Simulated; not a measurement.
## Geometry relaxation, with input and output: C (part 1 of 2)

System: C (10 atoms in the cell).
Method: DFT PBEsol, scalar-relativistic, plane waves, PAW, no spin polarisation.

The structure was built on a prototype by a generator; it need not be a known phase. It belongs to a series of runs on one base structure; here: stacking ABACB.

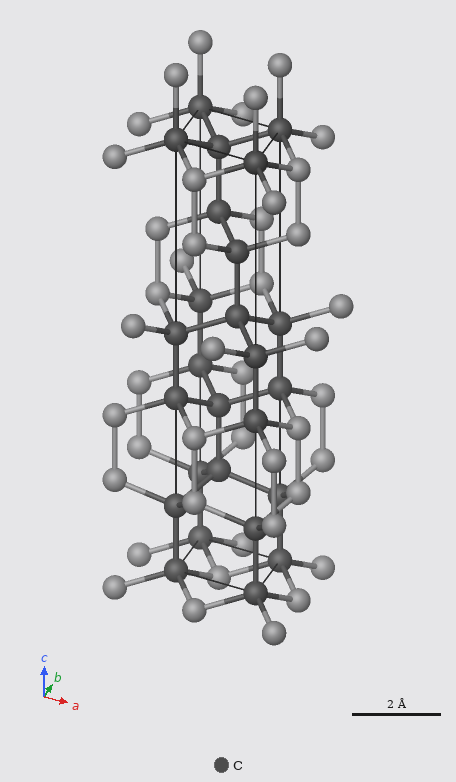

The starting structure (ball-and-stick view of the cell of the calculation, seen at an oblique angle; neighbours outside the cell are drawn fainter).

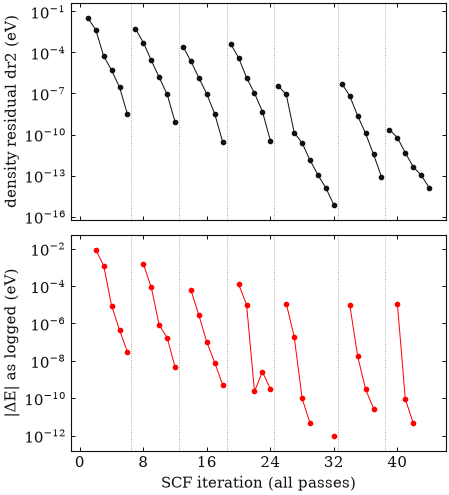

Convergence of the self-consistent field: density residual dr2 and size of the energy change against the SCF iteration. The dotted lines part the SCF passes of the relaxation: geometry steps, rejected trials and re-solves on a re-selected basis. The 7 passes take 6 to 8 iterations each, 44 in all.

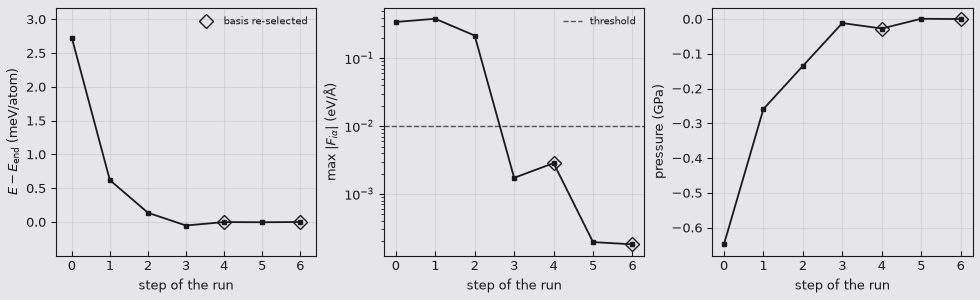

Progress of the relaxation, step by step (the first geometry is step 0 here and step 1 in the log).

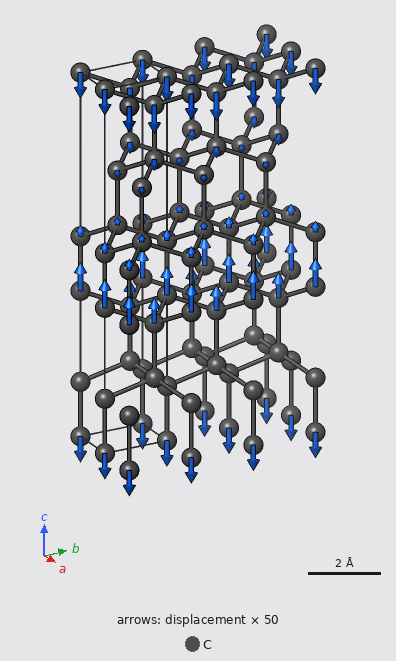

The starting structure with the displacements (without the part carried along by the change of the cell) as blue arrows, magnified 50 times (ball-and-stick view of the cell of the calculation, repeated 2 × 3 × 1, seen slightly off an axis). The energy falls by 2.7 meV per atom in 4 geometry steps. Largest force component: 0.34 eV/Å at the start, 0.00018 eV/Å at the end. The pressure goes from −0.65 to 0.00 GPa. The largest moves relative to the cell, 0.017 Å, are those of C5 and C10. Cell: a = b 2.499 → 2.507 Å (+0.3 %), c 10.402 → 10.317 Å (−0.8 %). Volume −0.2 %. Distances before and after: C5–C6 1.560 → 1.537 Å. The space group stays P-3m1 (No. 164). The energy change given includes the shifts at the re-selections in mid-walk, which come without any move. A last SCF at the same geometry on a re-selected plane-wave basis shifts the energy by +0.0 meV per atom. (Atoms are counted from 1 in the order of the input.)

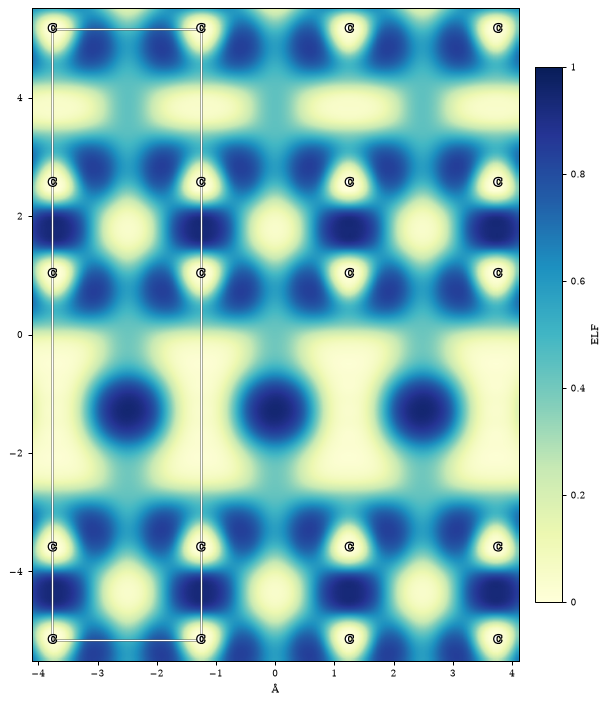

Electron localisation function on the (010) plane of the conventional cell. The section cuts through C sites. C–C (1.56 Å): the ELF peaks at about 0.95 between the atoms (localised, shared-pair bonding). The plotted fields are those of the smooth pseudo-waves, so they aren't physical inside the PAW spheres.

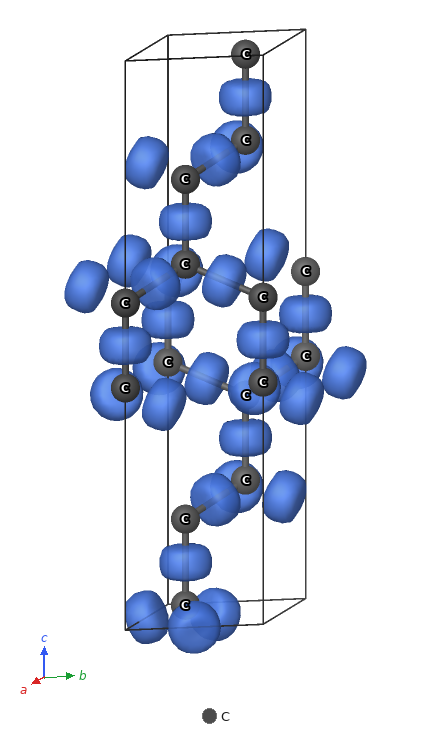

Isosurface of the ELF at 0.75 (blue), seen slightly off an axis. Only the valence region is drawn (cores and ρ < 0.01 e/Å³ removed). Sticks mark near contacts. The outline is the cell set on symmetry axes. Values along some short contacts: C–C (1.54 Å): the ELF peaks at about 0.95 between the atoms, which marks a shared electron pair.

The input that produced these results follows, with the program's output.

Input
```yaml
crystal:
  lattice:
    - [2.4988149884, 0.0, 0.0]
    - [-1.2494074942, 2.1640372593, 0.0]
    - [0.0, 0.0, 10.4020896383]
  atoms:
    - { symbol: C, position: [0.0, 0.0, 0.0] }
    - { symbol: C, position: [0.0, 0.0, 0.15] }
    - { symbol: C, position: [0.3333333333, 0.6666666667, 0.2] }
    - { symbol: C, position: [0.3333333333, 0.6666666667, 0.35] }
    - { symbol: C, position: [0.0, 0.0, 0.4] }
    - { symbol: C, position: [0.0, 0.0, 0.55] }
    - { symbol: C, position: [0.6666666667, 0.3333333333, 0.6] }
    - { symbol: C, position: [0.6666666667, 0.3333333333, 0.75] }
    - { symbol: C, position: [0.3333333333, 0.6666666667, 0.8] }
    - { symbol: C, position: [0.3333333333, 0.6666666667, 0.95] }
basis:
  ecutwfc: 420
kpoints:
  mp_grid: { grid: [12, 12, 3] }
hamiltonian:
  xc: pbesol
scf:
  occupations: { method: gaussian, width: 0.02 }
output:
  forces: true
  stress: true
  eigenvalues: true
  populations: true
  write_density: true
  write_potential: true
  elf: true
  volumetric_format: npy
relax:
  adjacent_minimum: "off"
  f_tol: 0.01
  max_steps: 45
  cell: { stress_tol: 0.05 }
```

Launch command:
```bash
dft run input.yaml --threads 1 --pin off --max-ram 2560MiB --backend cpu --events-out ev --progress --plain --runs-dir out
```

What the program printed
```
Engine: dft, x86_64-unknown-linux-gnu
Pseudopotentials: kind: paw
Pseudopotential: C, paw, valence charge 4, recommended cutoff 420 eV (normal), C.paw
Functional definition: PBEsol
  exchange = pbesol_x
  correlation = pbesol_c
Crystal: 10 atoms, lattice volume = 56.250 Å³
Basis set: ecut = 420 eV, 1073 PW (Γ), exchange–correlation on 36×36×144 points (8 copies of the dense FFT grid, shifted against one another)
Bands: 30, of which v1, the nominal top of the filled ones, is band 20 counted from 1 (19 counted from 0)
Symmetry: 12 space group operations
Space group: P-3m1 (ITA 164), of the structure as read, at distance tolerance 3.8e-5 Å
k-points: 50 of 432
Non-local potential: C, projectors of the file, l = 0: 2, l = 1: 2, l = 2: 1
PAW form: soft (Blöchl's): semilocal exchange-correlation on the pseudo side does not see the compensation charge
PAW frozen core: C, regenerated for the run's functional, and the local potential with it (the file was generated under x = pbe(κ = 0.804, μ = 0.2195149727645171), c = pbe(β = 0.06672455060314922))
PAW one-centre angular grid: C, 110 points (default); XC on 64 Gauss nodes
Initial density: superposition of atomic densities (neutral atoms: chi_scale 0, normalization atom), corrected by the library's trained network
Initial wavefunctions: pseudopotential atomic-orbital guess
Functional: x = pbesol(κ = 0.804, μ = 0.12345679012345678), c = pbesol(β = 0.046)
SCF iter   1: F=—  HF=-2466.580239 eV  |F-HF|=—  |Δ(HF+E_count)|=         —  Δρ=7.38e-3  dr2=3.29e-2  ethr=1.77e-3  ⟨swp⟩=6.1  Hψ=7057  notcnv=0  defer=7
preconditioner: auto → none  [insulator: Δε(μ)=4.302 eV  Ē_g=17.033 eV  σ=0.020 eV  W_gap=1.00  n_scr=8 (ndim 8)  ℏωp=31.3 eV  f_vac=0.000  D(μ)=0.00/eV (n_scr^D=0)  ε∞_Penn≈4.4]
SCF iter   2: F=—  HF=-2466.571278 eV  |F-HF|=—  |Δ(HF+E_count)|=   8.96e-3  Δρ=2.80e-3  dr2=4.61e-3  ethr=8.22e-5  ⟨swp⟩=2.8  Hψ=2953  notcnv=0  defer=182
SCF iter   3: F=—  HF=-2466.570037 eV  |F-HF|=—  |Δ(HF+E_count)|=   1.24e-3  Δρ=3.37e-4  dr2=5.50e-5  ethr=1.15e-5  ⟨swp⟩=2.5  Hψ=2497  notcnv=0  defer=182
SCF iter   4: F=—  HF=-2466.570046 eV  |F-HF|=—  |Δ(HF+E_count)|=   8.85e-6  Δρ=1.34e-4  dr2=4.92e-6  ethr=1.37e-7  ⟨swp⟩=2.0  Hψ=2028  notcnv=0  defer=182
SCF iter   5: F=—  HF=-2466.570047 eV  |F-HF|=—  |Δ(HF+E_count)|=   4.41e-7  Δρ=2.46e-5  dr2=2.89e-7  ethr=1.23e-8  ⟨swp⟩=2.1  Hψ=1963  notcnv=0  defer=182
SCF iter   6: F=-2466.570047 eV  HF=-2466.570047 eV  |F-HF|=7.39e-10  |Δ(HF+E_count)|=   2.89e-8  Δρ=4.25e-6  dr2=2.94e-9  ethr=2.50e-10  ⟨swp⟩=13.9  Hψ=9547  notcnv=0
SCF 1 converged in 6 iterations: F = -2466.570047 eV  dr2 = 2.94e-9
  greatest PAW one-centre occupation: 0.644 electrons in one spin orbital (limit 2), on the C atom at site 2 (counted from 0), in its partial waves of l = 0
relax step   1: F+E_penalty+E_count = -2466.57004651 eV  Δ(F+E_penalty+E_count) = +0.000e0 eV  max|allowed force component| = 3.441e-1 eV/Å  Δτ_max = 0.0000 Å  P = -0.648 GPa  Ω = 56.250 Å³  (6 SCF iters, dr2 threshold 1.00e-7 eV, accepted)
Crystal: 10 atoms, lattice volume = 56.196 Å³
Basis set: ecut = 420 eV, 1109 PW (Γ), exchange–correlation on 36×36×144 points (8 copies of the dense FFT grid, shifted against one another)
Initial density: handed on by an earlier stage of this run
Initial wavefunctions: those handed on with the density
iter 1 solved again at ethr=1.36e-5 eV; its pass at ethr=3.10e-3 eV (dr2=5.46e-3 eV) is discarded
SCF iter   1: F=—  HF=-2466.592756 eV  |F-HF|=—  |Δ(HF+E_count)|=         —  Δρ=4.17e-3  dr2=5.52e-3  ethr=1.36e-5  ⟨swp⟩=2.7  Hψ=8195  notcnv=0
preconditioner: auto → none  [insulator: Δε(μ)=4.328 eV  Ē_g=17.058 eV  σ=0.020 eV  W_gap=1.00  n_scr=8 (ndim 8)  ℏωp=31.3 eV  f_vac=0.000  D(μ)=0.00/eV (n_scr^D=0)  ε∞_Penn≈4.4]
SCF iter   2: F=—  HF=-2466.591225 eV  |F-HF|=—  |Δ(HF+E_count)|=   1.53e-3  Δρ=1.65e-3  dr2=5.25e-4  ethr=1.36e-5  ⟨swp⟩=2.6  Hψ=2542  notcnv=0  defer=1
SCF iter   3: F=—  HF=-2466.591141 eV  |F-HF|=—  |Δ(HF+E_count)|=   8.39e-5  Δρ=4.02e-4  dr2=2.62e-5  ethr=1.31e-6  ⟨swp⟩=2.3  Hψ=2475  notcnv=0
SCF iter   4: F=—  HF=-2466.591141 eV  |F-HF|=—  |Δ(HF+E_count)|=   8.03e-7  Δρ=6.50e-5  dr2=1.48e-6  ethr=6.55e-8  ⟨swp⟩=2.4  Hψ=2167  notcnv=0
iter 5 did not close the SCF: its close was put off for the readings that it lacked (scf_convergence_deferred on its scf_iter line)
SCF iter   5: F=-2466.591141 eV  HF=-2466.591141 eV  |F-HF|=3.44e-8  |Δ(HF+E_count)|=   1.72e-7  Δρ=1.71e-5  dr2=8.45e-8  ethr=3.69e-9  ⟨swp⟩=2.0  Hψ=2073  notcnv=0
SCF iter   6: F=-2466.591141 eV  HF=-2466.591141 eV  |F-HF|=4.09e-11  |Δ(HF+E_count)|=   4.45e-9  Δρ=1.94e-6  dr2=8.16e-10  ethr=2.11e-10  ⟨swp⟩=7.3  Hψ=9020  notcnv=0
SCF 2 converged in 6 iterations: F = -2466.591141 eV  dr2 = 8.16e-10
  greatest PAW one-centre occupation: 0.644 electrons in one spin orbital (limit 2), on the C atom at site 9 (counted from 0), in its partial waves of l = 0
relax step   2: F+E_penalty+E_count = -2466.59114124 eV  Δ(F+E_penalty+E_count) = -2.109e-2 eV  max|allowed force component| = 3.833e-1 eV/Å  Δτ_max = 0.0145 Å  P = -0.259 GPa  Ω = 56.196 Å³  energy of the carried Pulay correction = +3.494e-4 eV  (6 SCF iters, dr2 threshold 1.00e-6 eV, accepted)
Crystal: 10 atoms, lattice volume = 56.177 Å³
Basis set: ecut = 420 eV, 1085 PW (Γ), exchange–correlation on 36×36×144 points (8 copies of the dense FFT grid, shifted against one another)
iter 1 solved again at ethr=7.16e-7 eV; its pass at ethr=3.10e-3 eV (dr2=2.87e-4 eV) is discarded
SCF iter   1: F=—  HF=-2466.596033 eV  |F-HF|=—  |Δ(HF+E_count)|=         —  Δρ=8.75e-4  dr2=2.68e-4  ethr=7.16e-7  ⟨swp⟩=3.9  Hψ=6662  notcnv=0  defer=5
preconditioner: auto → none  [insulator: Δε(μ)=4.311 eV  Ē_g=17.062 eV  σ=0.020 eV  W_gap=1.00  n_scr=8 (ndim 8)  ℏωp=31.3 eV  f_vac=0.000  D(μ)=0.00/eV (n_scr^D=0)  ε∞_Penn≈4.4]
SCF iter   2: F=—  HF=-2466.595975 eV  |F-HF|=—  |Δ(HF+E_count)|=   5.84e-5  Δρ=3.37e-4  dr2=2.22e-5  ethr=6.69e-7  ⟨swp⟩=2.4  Hψ=2144  notcnv=0
SCF iter   3: F=—  HF=-2466.595972 eV  |F-HF|=—  |Δ(HF+E_count)|=   2.69e-6  Δρ=8.86e-5  dr2=1.37e-6  ethr=5.54e-8  ⟨swp⟩=2.4  Hψ=2483  notcnv=0
iter 4 did not close the SCF: its close was put off for the readings that it lacked (scf_convergence_deferred on its scf_iter line)
SCF iter   4: F=-2466.595972 eV  HF=-2466.595972 eV  |F-HF|=4.31e-8  |Δ(HF+E_count)|=   9.72e-8  Δρ=1.64e-5  dr2=8.92e-8  ethr=3.41e-9  ⟨swp⟩=2.2  Hψ=2057  notcnv=0
iter 5 did not close the SCF: its close was put off for the readings that it lacked (scf_convergence_deferred on its scf_iter line)
SCF iter   5: F=-2466.595972 eV  HF=-2466.595972 eV  |F-HF|=5.91e-11  |Δ(HF+E_count)|=   7.85e-9  Δρ=4.14e-6  dr2=3.10e-9  ethr=2.23e-10  ⟨swp⟩=2.1  Hψ=2116  notcnv=0
SCF iter   6: F=-2466.595972 eV  HF=-2466.595972 eV  |F-HF|=9.09e-13  |Δ(HF+E_count)|=  4.98e-10  Δρ=3.36e-7  dr2=2.73e-11  ethr=7.75e-12  ⟨swp⟩=7.6  Hψ=8766  notcnv=0
SCF 3 converged in 6 iterations: F = -2466.595972 eV  dr2 = 2.73e-11
relax step   3: F+E_penalty+E_count = -2466.59597193 eV  Δ(F+E_penalty+E_count) = -4.831e-3 eV  max|allowed force component| = 2.168e-1 eV/Å  Δτ_max = 0.0043 Å  P = -0.135 GPa  Ω = 56.177 Å³  energy of the carried Pulay correction = +4.742e-4 eV  (6 SCF iters, dr2 threshold 1.00e-6 eV, accepted)
Crystal: 10 atoms, lattice volume = 56.159 Å³
iter 1 solved again at ethr=1.10e-6 eV; its pass at ethr=3.10e-3 eV (dr2=4.39e-4 eV) is discarded
SCF iter   1: F=—  HF=-2466.597999 eV  |F-HF|=—  |Δ(HF+E_count)|=         —  Δρ=1.07e-3  dr2=4.26e-4  ethr=1.10e-6  ⟨swp⟩=3.8  Hψ=6465  notcnv=0  defer=2
preconditioner: auto → none  [insulator: Δε(μ)=4.280 eV  Ē_g=17.067 eV  σ=0.020 eV  W_gap=1.00  n_scr=8 (ndim 8)  ℏωp=31.3 eV  f_vac=0.000  D(μ)=0.00/eV (n_scr^D=0)  ε∞_Penn≈4.4]
SCF iter   2: F=—  HF=-2466.597875 eV  |F-HF|=—  |Δ(HF+E_count)|=   1.24e-4  Δρ=4.11e-4  dr2=4.06e-5  ethr=1.07e-6  ⟨swp⟩=2.6  Hψ=2302  notcnv=0  defer=1
SCF iter   3: F=—  HF=-2466.597865 eV  |F-HF|=—  |Δ(HF+E_count)|=   1.01e-5  Δρ=7.82e-5  dr2=1.44e-6  ethr=1.02e-7  ⟨swp⟩=2.4  Hψ=2365  notcnv=0  defer=1
iter 4 did not close the SCF: its close was put off for the readings that it lacked (scf_convergence_deferred on its scf_iter line)
SCF iter   4: F=-2466.597865 eV  HF=-2466.597865 eV  |F-HF|=2.82e-8  |Δ(HF+E_count)|=  2.30e-10  Δρ=1.88e-5  dr2=1.04e-7  ethr=3.60e-9  ⟨swp⟩=2.1  Hψ=2033  notcnv=0  defer=1
iter 5 did not close the SCF: its close was put off for the readings that it lacked (scf_convergence_deferred on its scf_iter line)
SCF iter   5: F=-2466.597865 eV  HF=-2466.597865 eV  |F-HF|=2.33e-9  |Δ(HF+E_count)|=   2.57e-9  Δρ=3.29e-6  dr2=4.79e-9  ethr=2.59e-10  ⟨swp⟩=2.1  Hψ=2083  notcnv=0  defer=1
SCF iter   6: F=-2466.597865 eV  HF=-2466.597865 eV  |F-HF|=2.27e-12  |Δ(HF+E_count)|=  3.13e-10  Δρ=4.50e-7  dr2=3.56e-11  ethr=1.20e-11  ⟨swp⟩=8.3  Hψ=9294  notcnv=0
SCF 4 converged in 6 iterations: F = -2466.597865 eV  dr2 = 3.56e-11
relax step   4: F+E_penalty+E_count = -2466.59786532 eV  Δ(F+E_penalty+E_count) = -1.893e-3 eV  max|allowed force component| = 1.730e-3 eV/Å  Δτ_max = 0.0033 Å  P = -0.012 GPa  Ω = 56.159 Å³  energy of the carried Pulay correction = +5.911e-4 eV  (6 SCF iters, dr2 threshold 1.00e-6 eV, accepted)
Initial wavefunctions: pseudopotential atomic-orbital guess (no wavefunctions were taken with the density)
iter 1 solved again at ethr=6.87e-9 eV; its pass at ethr=3.10e-3 eV (dr2=2.75e-6 eV) is discarded
```

Time and hardware: the PBEsol cell relaxation behind this (10 atoms in its input) took 18 s on one thread of Intel Xeon 6975P-C (Granite Rapids), with a peak memory of 0.5 GiB. The host was shared, so the time is rough. The program was a development build.
